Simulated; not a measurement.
## Run report: PtSe, single-point calculation (part 1 of 2)

The run: single-point calculation of PtSe (F-43m, 2 atoms in the cell). Method and program: DFT PBE+U+J, scalar-relativistic, plane waves, PAW, U = 7 eV, J = 0.9 eV on Pt atom 1 d, spin-polarised.

The structure was built on a prototype by a generator; it need not be a known phase. It belongs to a series of runs on one base structure; here: from atoms, default search. Figures and captions count atoms from 1; the log counts them from 0 in places.

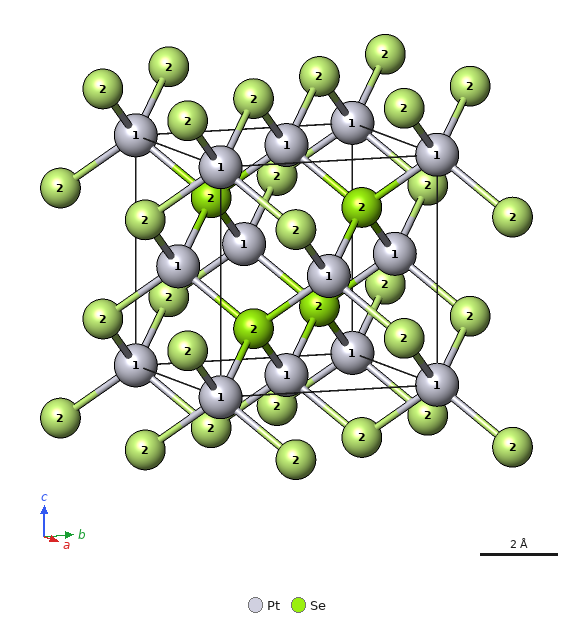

Fig. 1: The structure (ball-and-stick view of the cell 4 times as large as that of the calculation, set on its symmetry axes, seen slightly off an axis; neighbours outside the cell are drawn fainter; atoms are numbered from 1 in the order of the input). An atom can appear more than once, as a periodic image. Near neighbours in the periodic cell (some may lie outside the picture): Pt has 4 Se at 2.63 Å; Se has 4 Pt at 2.63 Å.

**Results in brief**

- outcome: converged
- space group (tolerance 0.01 Å): F-43m (216)
- electrons treated: 34
- free energy: −17989.1085 eV
- Fermi energy: 7.589 eV
- gap on the k-point mesh: none (metallic)
- net moment of the cell: 0.18 μB
- integrated absolute moment: 0.18 μB
- pressure: −10.19 GPa
- largest force (length of the vector): under 0.001 eV/Å
- hardware: 2 threads of Intel Xeon (Sapphire Rapids), 16 GiB of memory available, shared host
- wall time: 9.5 s (CPU time 18 s)
- peak memory: 0.41 GiB

**Notes**

The program warns: no lower state was ruled out. Spin–orbit coupling is left out, which matters for Pt. The cell is under a tension of 10.2 GPa at this level, so it is not at its volume of zero pressure.

**The input**
```yaml
crystal:
  lattice:
    - [0.0, 3.03744723, 3.03744723]
    - [3.03744723, 0.0, 3.03744723]
    - [3.03744723, 3.03744723, 0.0]
  atoms:
    - { symbol: Pt, position: [0.0, 0.0, 0.0], spin: 2.0 }
    - { symbol: Se, position: [0.25, 0.25, 0.25] }
basis:
  ecutwfc: 420
  ecutrho_ratio: 4
kpoints:
  mp_grid: { grid: [5, 5, 5] }
hamiltonian:
  xc: pbe
  hubbard: { sites: [{ site: 0, l: d, u: 7.0, j: 0.9 }] }
scf:
  occupations: { method: gaussian, width: 0.05 }
output:
  forces: true
  stress: true
  eigenvalues: true
  populations: true
  hubbard: { sites: [{ site: 0, l: d }] }
  write_density: true
  write_potential: true
  elf: true
  volumetric_format: npy
magnetization:
  spin_polarized: true
```

Launched with:
```bash
dft run input.yaml --threads 2 --pin off --max-ram 3072MiB --backend cpu --events-out ev --progress --plain --runs-dir out
```

**Log**
```
Pt: projections on atomic orbitals take those of the free atom [Kr 4d10 4f14] 5s2 5p6 5d9 6s1, of charge +0.00 (hamiltonian.pseudopotentials.projection_atoms); the dataset's partial waves leave at most 9.1e-5 of an orbital's norm unspanned inside its sphere
Se: projections on atomic orbitals take those of the free atom [Ar] 3d10 4s2 4p4, of charge +0.00 (hamiltonian.pseudopotentials.projection_atoms); the dataset's partial waves leave at most 2.3e-6 of an orbital's norm unspanned inside its sphere
Engine: dft, x86_64-unknown-linux-gnu
Pseudopotentials: kind: paw
Pseudopotential: Pt, paw, valence charge 18, recommended cutoff 420 eV (normal), Pt.paw
Pseudopotential: Se, paw, valence charge 16, recommended cutoff 420 eV (normal), Se.paw
Functional definition: PBE
  parameter kappa = 0.804
  parameter beta = 0.06672455060314922
  exchange = pbe_x(kappa = kappa, mu = beta*pi^2/3)
  correlation = pbe_c(beta = beta)
Crystal: 2 atoms, lattice volume = 56.047 Å³
Basis set: ecut = 420 eV, 1067 PW (Γ), exchange–correlation on 60×60×60 points (8 copies of the dense FFT grid, shifted against one another)
Bands: 22, of which v1, the nominal top of the filled ones, is band 17 counted from 1 (16 counted from 0)
Symmetry: 24 space group operations
Space group: F-43m (ITA 216), of the structure as read, at distance tolerance 3.8e-5 Å
Magnetic group: BNS 216.74 (UNI 1576), of the structure as read, at distance tolerance 3.8e-5 Å
k-points: 10 of 125 (time reversal used)
Non-local potential: Pt, projectors of the file, l = 0: 3, l = 1: 2, l = 2: 2, l = 3: 1
Non-local potential: Se, projectors of the file, l = 0: 2, l = 1: 2, l = 2: 3, l = 3: 1
PAW form: soft (Blöchl's): semilocal exchange-correlation on the pseudo side does not see the compensation charge
PAW one-centre angular grid: Pt, 590 points (default); XC on 64 Gauss nodes
PAW one-centre angular grid: Se, 590 points (default); XC on 64 Gauss nodes
Initial density: superposition of atomic densities (chi_scale 0.1, normalization cell)
Starting moments: Σ|m| = 2 μB on 1 of 2 sites
Initial wavefunctions: pseudopotential atomic-orbital guess
Functional: x = pbe(κ = 0.804, μ = 0.2195149727645171), c = pbe(β = 0.06672455060314922)
iter 1 solved again at ethr=6.90e-4 eV; its pass at ethr=3.10e-3 eV (dr2=2.35e-1 eV) is discarded
SCF iter   1: F=—  HF=-17988.360286 eV  |F-HF|=—  |Δ(HF+E_count)|=         —  Δρ=4.94e-2 (↑4.94e-2 ↓4.04e-2)  dr2=2.39e-1  dr2_m=9.71e-1  M=1.056 μB ∫|m|=1.065 μB  β_m=0.30  ethr=6.90e-4  ⟨swp⟩=1.0  Hψ=2445  notcnv=0
preconditioner: auto → none  [insulator: Δε(μ)=0.136 eV  Ē_g=10.080 eV  σ=0.050 eV  W_gap=0.59  n_scr=14 (ndim 8)  ℏωp=19.8 eV  f_vac=0.156  D(μ)=2.21/eV (n_scr^D=14)  ε∞_Penn≈4.9]
SCF iter   2: F=—  HF=-17988.645667 eV  |F-HF|=—  |Δ(HF+E_count)|=   2.85e-1  Δρ=3.56e-2 (↑3.27e-2 ↓3.56e-2)  dr2=9.02e-2  dr2_m=5.72e-1  M=1.045 μB ∫|m|=1.057 μB  β_m=0.30  ethr=6.90e-4  ⟨swp⟩=2.0  Hψ=591  notcnv=0
SCF iter   3: F=—  HF=-17988.830565 eV  |F-HF|=—  |Δ(HF+E_count)|=   1.85e-1  Δρ=2.65e-2 (↑2.52e-2 ↓2.65e-2)  dr2=3.40e-2  dr2_m=3.31e-1  M=0.961 μB ∫|m|=0.973 μB  β_m=0.30  ethr=2.65e-4  ⟨swp⟩=2.0  Hψ=636  notcnv=0  defer=15
SCF iter   4: F=—  HF=-17988.943515 eV  |F-HF|=—  |Δ(HF+E_count)|=   1.13e-1  Δρ=2.01e-2 (↑2.01e-2 ↓1.78e-2)  dr2=1.09e-2  dr2_m=1.83e-1  M=0.919 μB ∫|m|=0.930 μB  β_m=0.30  ethr=1.00e-4  ⟨swp⟩=2.0  Hψ=717  notcnv=0  defer=16
SCF iter   5: F=—  HF=-17989.013677 eV  |F-HF|=—  |Δ(HF+E_count)|=   7.02e-2  Δρ=1.77e-2 (↑1.24e-2 ↓1.77e-2)  dr2=3.57e-2  dr2_m=1.15e-1  M=0.896 μB ∫|m|=0.909 μB  β_m=0.30  ethr=3.20e-5  ⟨swp⟩=2.1  Hψ=791  notcnv=0  defer=22
SCF iter   6: F=—  HF=-17989.046847 eV  |F-HF|=—  |Δ(HF+E_count)|=   3.32e-2  Δρ=1.17e-2 (↑1.03e-2 ↓1.17e-2)  dr2=3.01e-3  dr2_m=6.21e-2  M=0.896 μB ∫|m|=0.909 μB  β_m=0.30  ethr=3.20e-5  ⟨swp⟩=2.0  Hψ=687  notcnv=0  defer=20
SCF iter   7: F=—  HF=-17989.068773 eV  |F-HF|=—  |Δ(HF+E_count)|=   2.19e-2  Δρ=9.20e-3 (↑7.49e-3 ↓9.20e-3)  dr2=4.59e-3  dr2_m=3.56e-2  M=0.894 μB ∫|m|=0.908 μB  β_m=0.30  ethr=8.85e-6  ⟨swp⟩=1.6  Hψ=479  notcnv=0  defer=20
SCF iter   8: F=—  HF=-17989.081130 eV  |F-HF|=—  |Δ(HF+E_count)|=   1.24e-2  Δρ=7.21e-3 (↑5.59e-3 ↓7.21e-3)  dr2=4.14e-3  dr2_m=2.09e-2  M=0.884 μB ∫|m|=0.898 μB  β_m=0.30  ethr=8.85e-6  ⟨swp⟩=1.4  Hψ=465  notcnv=0  defer=20
Mixer restart at iter 8: flushing history
spin-set hold released at iteration 8 (site moments contracting): the magnetisation degrees of freedom join the quasi-Newton model from the next iteration; the mixer history was flushed
SCF iter   9: F=—  HF=-17989.087574 eV  |F-HF|=—  |Δ(HF+E_count)|=   6.44e-3  Δρ=4.90e-3 (↑4.90e-3 ↓4.69e-3)  dr2=9.83e-5  dr2_m=1.18e-2  M=0.876 μB ∫|m|=0.890 μB  β_m=0.60  ethr=8.85e-6  ⟨swp⟩=2.0  Hψ=551  notcnv=0  defer=20
SCF iter  10: F=—  HF=-17989.103323 eV  |F-HF|=—  |Δ(HF+E_count)|=   1.57e-2  Δρ=5.13e-3 (↑1.78e-3 ↓5.13e-3)  dr2=2.80e-2  dr2_m=4.08e-3  M=0.766 μB ∫|m|=0.779 μB  β_m=0.60  ethr=2.89e-7  ⟨swp⟩=3.0  Hψ=922  notcnv=0  defer=20
SCF iter  11: F=—  HF=-17989.100718 eV  |F-HF|=—  |Δ(HF+E_count)|=   2.61e-3  Δρ=1.34e-3 (↑1.29e-3 ↓1.34e-3)  dr2=1.37e-4  dr2_m=8.74e-4  M=0.722 μB ∫|m|=0.735 μB  β_m=0.80  ethr=2.89e-7  ⟨swp⟩=3.0  Hψ=1061  notcnv=0  defer=20
SCF iter  12: F=—  HF=-17989.102780 eV  |F-HF|=—  |Δ(HF+E_count)|=   2.06e-3  Δρ=7.72e-4 (↑6.94e-4 ↓7.72e-4)  dr2=1.95e-4  dr2_m=2.51e-4  M=0.672 μB ∫|m|=0.684 μB  β_m=0.90  ethr=2.89e-7  ⟨swp⟩=2.0  Hψ=786  notcnv=0  defer=20
SCF iter  13: F=—  HF=-17989.103428 eV  |F-HF|=—  |Δ(HF+E_count)|=   6.49e-4  Δρ=1.62e-4 (↑1.62e-4 ↓9.22e-5)  dr2=4.84e-6  dr2_m=7.64e-6  M=0.623 μB ∫|m|=0.634 μB  β_m=0.91  ethr=2.89e-7  ⟨swp⟩=2.0  Hψ=742  notcnv=0  defer=20
SCF iter  14: F=—  HF=-17989.103460 eV  |F-HF|=—  |Δ(HF+E_count)|=   3.19e-5  Δρ=1.08e-4 (↑9.39e-5 ↓1.08e-4)  dr2=1.29e-6  dr2_m=4.80e-6  M=0.611 μB ∫|m|=0.621 μB  β_m=0.94  ethr=1.42e-8  ⟨swp⟩=2.2  Hψ=743  notcnv=0  defer=20
SCF iter  15: F=—  HF=-17989.103492 eV  |F-HF|=—  |Δ(HF+E_count)|=   3.19e-5  Δρ=1.04e-4 (↑1.04e-4 ↓8.91e-5)  dr2=3.07e-7  dr2_m=4.73e-6  M=0.594 μB ∫|m|=0.604 μB  β_m=0.97  ethr=3.80e-9  ⟨swp⟩=2.8  Hψ=887  notcnv=0  defer=20
SCF iter  16: F=—  HF=-17989.103535 eV  |F-HF|=—  |Δ(HF+E_count)|=   4.26e-5  Δρ=1.08e-4 (↑1.08e-4 ↓1.04e-4)  dr2=2.17e-7  dr2_m=5.65e-6  M=0.571 μB ∫|m|=0.580 μB  β_m=0.23  ethr=9.04e-10  ⟨swp⟩=3.0  Hψ=900  notcnv=0  defer=20
SCF iter  17: F=—  HF=-17989.103596 eV  |F-HF|=—  |Δ(HF+E_count)|=   6.09e-5  Δρ=1.39e-4 (↑1.38e-4 ↓1.39e-4)  dr2=7.99e-7  dr2_m=9.65e-6  M=0.542 μB ∫|m|=0.551 μB  β_m=0.89  ethr=6.37e-10  ⟨swp⟩=3.0  Hψ=906  notcnv=0  defer=20
SCF iter  18: F=—  HF=-17989.103520 eV  |F-HF|=—  |Δ(HF+E_count)|=   7.54e-5  Δρ=9.93e-5 (↑9.84e-5 ↓9.93e-5)  dr2=2.83e-7  dr2_m=4.97e-6  M=0.578 μB ∫|m|=0.588 μB  β_m=0.94  ethr=6.37e-10  ⟨swp⟩=3.1  Hψ=937  notcnv=0  defer=20
SCF iter  19: F=—  HF=-17989.103492 eV  |F-HF|=—  |Δ(HF+E_count)|=   2.85e-5  Δρ=9.53e-5 (↑9.26e-5 ↓9.53e-5)  dr2=4.74e-7  dr2_m=4.48e-6  M=0.594 μB ∫|m|=0.604 μB  β_m=0.04  ethr=6.37e-10  ⟨swp⟩=3.0  Hψ=890  notcnv=0  defer=20
SCF iter  20: F=—  HF=-17989.103536 eV  |F-HF|=—  |Δ(HF+E_count)|=   4.38e-5  Δρ=1.04e-4 (↑1.04e-4 ↓1.04e-4)  dr2=2.28e-7  dr2_m=5.48e-6  M=0.569 μB ∫|m|=0.579 μB  β_m=0.34  ethr=6.37e-10  ⟨swp⟩=3.0  Hψ=906  notcnv=0  defer=20
SCF iter  21: F=—  HF=-17989.103670 eV  |F-HF|=—  |Δ(HF+E_count)|=   1.34e-4  Δρ=1.66e-4 (↑1.35e-4 ↓1.66e-4)  dr2=1.93e-6  dr2_m=1.07e-5  M=0.512 μB ∫|m|=0.520 μB  β_m=0.54  ethr=6.37e-10  ⟨swp⟩=3.5  Hψ=1170  notcnv=0  defer=20  recentre
SCF iter  22: F=—  HF=-17989.103686 eV  |F-HF|=—  |Δ(HF+E_count)|=   1.63e-5  Δρ=1.95e-4 (↑1.44e-4 ↓1.95e-4)  dr2=3.02e-6  dr2_m=1.32e-5  M=0.505 μB ∫|m|=0.513 μB  β_m=0.12  ethr=6.37e-10  ⟨swp⟩=2.2  Hψ=776  notcnv=0  defer=20
SCF iter  23: F=—  HF=-17989.103614 eV  |F-HF|=—  |Δ(HF+E_count)|=   7.23e-5  Δρ=1.36e-4 (↑1.15e-4 ↓1.36e-4)  dr2=8.02e-7  dr2_m=7.88e-6  M=0.535 μB ∫|m|=0.543 μB  β_m=0.40  ethr=6.37e-10  ⟨swp⟩=3.0  Hψ=906  notcnv=0  defer=20
SCF iter  24: F=—  HF=-17989.103324 eV  |F-HF|=—  |Δ(HF+E_count)|=   2.90e-4  Δρ=2.49e-4 (↑2.43e-4 ↓2.49e-4)  dr2=3.24e-6  dr2_m=3.07e-5  M=0.647 μB ∫|m|=0.658 μB  β_m=0.23  ethr=6.37e-10  ⟨swp⟩=4.0  Hψ=1222  notcnv=0  defer=20  recentre
SCF iter  25: F=—  HF=-17989.103565 eV  |F-HF|=—  |Δ(HF+E_count)|=   2.41e-4  Δρ=1.18e-4 (↑1.16e-4 ↓1.18e-4)  dr2=8.14e-7  dr2_m=6.93e-6  M=0.556 μB ∫|m|=0.565 μB  β_m=0.62  ethr=6.37e-10  ⟨swp⟩=4.0  Hψ=1222  notcnv=0  defer=23
SCF iter  26: F=—  HF=-17989.103448 eV  |F-HF|=—  |Δ(HF+E_count)|=   1.17e-4  Δρ=1.10e-4 (↑1.07e-4 ↓1.10e-4)  dr2=6.43e-7  dr2_m=6.01e-6  M=0.616 μB ∫|m|=0.627 μB  β_m=0.81  ethr=6.37e-10  ⟨swp⟩=3.2  Hψ=1091  notcnv=0  defer=23
SCF iter  27: F=—  HF=-17989.103371 eV  |F-HF|=—  |Δ(HF+E_count)|=   7.74e-5  Δρ=1.94e-4 (↑1.89e-4 ↓1.94e-4)  dr2=2.16e-6  dr2_m=1.86e-5  M=0.640 μB ∫|m|=0.650 μB  β_m=0.90  ethr=6.37e-10  ⟨swp⟩=3.0  Hψ=914  notcnv=0  defer=23  recentre
SCF iter  28: F=—  HF=-17989.103414 eV  |F-HF|=—  |Δ(HF+E_count)|=   4.39e-5  Δρ=1.42e-4 (↑1.39e-4 ↓1.42e-4)  dr2=1.15e-6  dr2_m=1.00e-5  M=0.629 μB ∫|m|=0.639 μB  β_m=0.72  ethr=6.37e-10  ⟨swp⟩=3.0  Hψ=888  notcnv=0  defer=23
SCF iter  29: F=—  HF=-17989.103473 eV  |F-HF|=—  |Δ(HF+E_count)|=   5.85e-5  Δρ=9.91e-5 (↑9.71e-5 ↓9.91e-5)  dr2=5.82e-7  dr2_m=4.87e-6  M=0.604 μB ∫|m|=0.615 μB  β_m=0.79  ethr=6.37e-10  ⟨swp⟩=3.0  Hψ=914  notcnv=0  defer=23
SCF iter  30: F=—  HF=-17989.103511 eV  |F-HF|=—  |Δ(HF+E_count)|=   3.86e-5  Δρ=1.00e-4 (↑9.82e-5 ↓1.00e-4)  dr2=5.90e-7  dr2_m=4.98e-6  M=0.583 μB ∫|m|=0.593 μB  β_m=0.90  ethr=6.37e-10  ⟨swp⟩=3.0  Hψ=906  notcnv=0  defer=23
SCF iter  31: F=—  HF=-17989.103561 eV  |F-HF|=—  |Δ(HF+E_count)|=   4.91e-5  Δρ=1.20e-4 (↑1.15e-4 ↓1.20e-4)  dr2=8.68e-7  dr2_m=7.00e-6  M=0.558 μB ∫|m|=0.567 μB  β_m=0.20  ethr=6.37e-10  ⟨swp⟩=3.0  Hψ=906  notcnv=0  defer=23
SCF iter  32: F=—  HF=-17989.103611 eV  |F-HF|=—  |Δ(HF+E_count)|=   5.03e-5  Δρ=1.41e-4 (↑1.35e-4 ↓1.41e-4)  dr2=1.14e-6  dr2_m=9.66e-6  M=0.536 μB ∫|m|=0.545 μB  β_m=0.67  ethr=6.37e-10  ⟨swp⟩=3.0  Hψ=924  notcnv=0  defer=23
SCF iter  33: F=—  HF=-17989.103732 eV  |F-HF|=—  |Δ(HF+E_count)|=   1.21e-4  Δρ=2.03e-4 (↑1.77e-4 ↓2.03e-4)  dr2=2.81e-6  dr2_m=1.77e-5  M=0.494 μB ∫|m|=0.502 μB  β_m=0.51  ethr=6.37e-10  ⟨swp⟩=3.1  Hψ=1002  notcnv=0  defer=23
SCF iter  34: F=—  HF=-17989.103676 eV  |F-HF|=—  |Δ(HF+E_count)|=   5.61e-5  Δρ=1.70e-4 (↑1.57e-4 ↓1.70e-4)  dr2=1.82e-6  dr2_m=1.34e-5  M=0.512 μB ∫|m|=0.520 μB  β_m=0.20  ethr=6.37e-10  ⟨swp⟩=3.0  Hψ=898  notcnv=0  defer=23
SCF iter  35: F=—  HF=-17989.103635 eV  |F-HF|=—  |Δ(HF+E_count)|=   4.12e-5  Δρ=1.51e-4 (↑1.43e-4 ↓1.51e-4)  dr2=1.33e-6  dr2_m=1.09e-5  M=0.526 μB ∫|m|=0.535 μB  β_m=0.03  ethr=6.37e-10  ⟨swp⟩=3.0  Hψ=886  notcnv=0  defer=23
SCF iter  36: F=—  HF=-17989.103648 eV  |F-HF|=—  |Δ(HF+E_count)|=   1.34e-5  Δρ=1.57e-4 (↑1.50e-4 ↓1.57e-4)  dr2=1.47e-6  dr2_m=1.19e-5  M=0.522 μB ∫|m|=0.530 μB  β_m=0.02  ethr=6.37e-10  ⟨swp⟩=2.0  Hψ=742  notcnv=0  defer=23
SCF iter  37: F=—  HF=-17989.103584 eV  |F-HF|=—  |Δ(HF+E_count)|=   6.41e-5  Δρ=1.56e-4 (↑1.18e-4 ↓1.56e-4)  dr2=1.74e-6  dr2_m=8.89e-6  M=0.544 μB ∫|m|=0.553 μB  β_m=0.05  ethr=6.37e-10  ⟨swp⟩=3.0  Hψ=905  notcnv=0  defer=23
SCF iter  38: F=—  HF=-17989.103423 eV  |F-HF|=—  |Δ(HF+E_count)|=   1.60e-4  Δρ=2.00e-4 (↑9.84e-5 ↓2.00e-4)  dr2=3.54e-6  dr2_m=9.68e-6  M=0.617 μB ∫|m|=0.628 μB  β_m=0.28  ethr=6.37e-10  ⟨swp⟩=3.9  Hψ=1152  notcnv=0  defer=23
SCF iter  39: F=—  HF=-17989.103276 eV  |F-HF|=—  |Δ(HF+E_count)|=   1.47e-4  Δρ=3.15e-4 (↑2.75e-4 ↓3.15e-4)  dr2=6.20e-6  dr2_m=4.30e-5  M=0.651 μB ∫|m|=0.662 μB  β_m=0.05  ethr=6.37e-10  ⟨swp⟩=3.0  Hψ=997  notcnv=0  defer=23  recentre
SCF iter  40: F=—  HF=-17989.103527 eV  |F-HF|=—  |Δ(HF+E_count)|=   2.51e-4  Δρ=1.11e-4 (↑9.96e-5 ↓1.11e-4)  dr2=8.13e-7  dr2_m=5.58e-6  M=0.574 μB ∫|m|=0.584 μB  β_m=0.07  ethr=6.37e-10  ⟨swp⟩=4.0  Hψ=1196  notcnv=0  defer=23
SCF iter  41: F=—  HF=-17989.103802 eV  |F-HF|=—  |Δ(HF+E_count)|=   2.74e-4  Δρ=2.49e-4 (↑2.09e-4 ↓2.49e-4)  dr2=4.52e-6  dr2_m=2.56e-5  M=0.474 μB ∫|m|=0.482 μB  β_m=0.04  ethr=6.37e-10  ⟨swp⟩=4.0  Hψ=1238  notcnv=0  defer=23  recentre
SCF iter  42: F=—  HF=-17989.103704 eV  |F-HF|=—  |Δ(HF+E_count)|=   9.79e-5  Δρ=1.88e-4 (↑1.62e-4 ↓1.88e-4)  dr2=2.67e-6  dr2_m=1.51e-5  M=0.502 μB ∫|m|=0.510 μB  β_m=0.08  ethr=6.37e-10  ⟨swp⟩=3.0  Hψ=940  notcnv=0  defer=22
SCF iter  43: F=—  HF=-17989.103941 eV  |F-HF|=—  |Δ(HF+E_count)|=   2.37e-4  Δρ=3.56e-4 (↑2.86e-4 ↓3.56e-4)  dr2=9.30e-6  dr2_m=4.91e-5  M=0.442 μB ∫|m|=0.449 μB  β_m=0.06  ethr=6.37e-10  ⟨swp⟩=3.1  Hψ=1100  notcnv=0  defer=22  recentre
SCF iter  44: F=—  HF=-17989.103814 eV  |F-HF|=—  |Δ(HF+E_count)|=   1.27e-4  Δρ=2.58e-4 (↑2.16e-4 ↓2.58e-4)  dr2=4.96e-6  dr2_m=2.72e-5  M=0.471 μB ∫|m|=0.479 μB  β_m=0.05  ethr=6.37e-10  ⟨swp⟩=3.0  Hψ=918  notcnv=0  defer=22
SCF iter  45: F=—  HF=-17989.103865 eV  |F-HF|=—  |Δ(HF+E_count)|=   5.11e-5  Δρ=2.99e-4 (↑2.42e-4 ↓2.99e-4)  dr2=6.89e-6  dr2_m=3.50e-5  M=0.458 μB ∫|m|=0.466 μB  β_m=0.04  ethr=6.37e-10  ⟨swp⟩=3.0  Hψ=857  notcnv=0  defer=22
SCF iter  46: F=—  HF=-17989.103734 eV  |F-HF|=—  |Δ(HF+E_count)|=   1.31e-4  Δρ=2.04e-4 (↑1.76e-4 ↓2.04e-4)  dr2=3.00e-6  dr2_m=1.78e-5  M=0.493 μB ∫|m|=0.501 μB  β_m=0.01  ethr=6.37e-10  ⟨swp⟩=3.0  Hψ=916  notcnv=0  defer=22
SCF iter  47: F=—  HF=-17989.103611 eV  |F-HF|=—  |Δ(HF+E_count)|=   1.23e-4  Δρ=2.16e-4 (↑1.06e-4 ↓2.16e-4)  dr2=4.86e-6  dr2_m=1.12e-5  M=0.525 μB ∫|m|=0.534 μB  β_m=0.01  ethr=6.37e-10  ⟨swp⟩=3.5  Hψ=1005  notcnv=0  defer=22
SCF iter  48: F=—  HF=-17989.103548 eV  |F-HF|=—  |Δ(HF+E_count)|=   6.33e-5  Δρ=1.37e-4 (↑9.88e-5 ↓1.37e-4)  dr2=1.29e-6  dr2_m=6.49e-6  M=0.561 μB ∫|m|=0.570 μB  β_m=0.04  ethr=6.37e-10  ⟨swp⟩=3.0  Hψ=925  notcnv=0  defer=22
```
